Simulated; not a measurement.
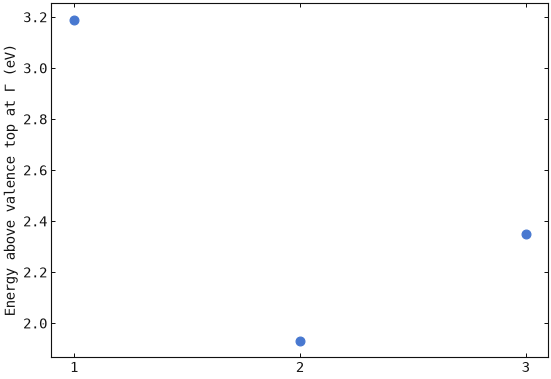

Lowest conduction level at Γ, counted from the valence-band top at Γ, by several methods on one cell of wurtzite GaN, space group P6_3mc, 4 atoms in the cell, relaxed with r2SCAN; a = 3.183 Å, c = 5.184 Å (hexagonal axes). All runs are with spin-orbit coupling and carry no moments. The cell is at 6 GPa in PBE+SOC.

**Which column is which method? They are r2SCAN, HSE06 and PBE.**

1 is HSE06; 2 is PBE; 3 is r2SCAN.

```csv
method,program,Γ (eV)
PBE,unnamed code,1.93
r2SCAN,unnamed code,2.35
HSE06,unnamed code,3.19
```

Settings. PBE: built-in PAW set, 12×12×6 k mesh, 420 eV cutoff, fixed occupations. r2SCAN: built-in PAW set, 12×12×6 k mesh, 500 eV cutoff, fixed occupations. HSE06: built-in PAW set, 6×6×4 k mesh, 420 eV cutoff, fixed occupations.

LDA, GGA and most meta-GGA functionals understate gaps. r2SCAN and HSE06: the PAW data sets were made with another functional.

Time and hardware: 3 timed runs behind this (inputs of 4 atoms) took 17 s to 2.9 min of wall time each, on 2 to 4 threads of AMD EPYC 7R13 (Zen 3) or Arm Neoverse V1 (where recorded), plus one NVIDIA H100 GPU for one of the runs. Some hosts were shared, and the program was a development build.
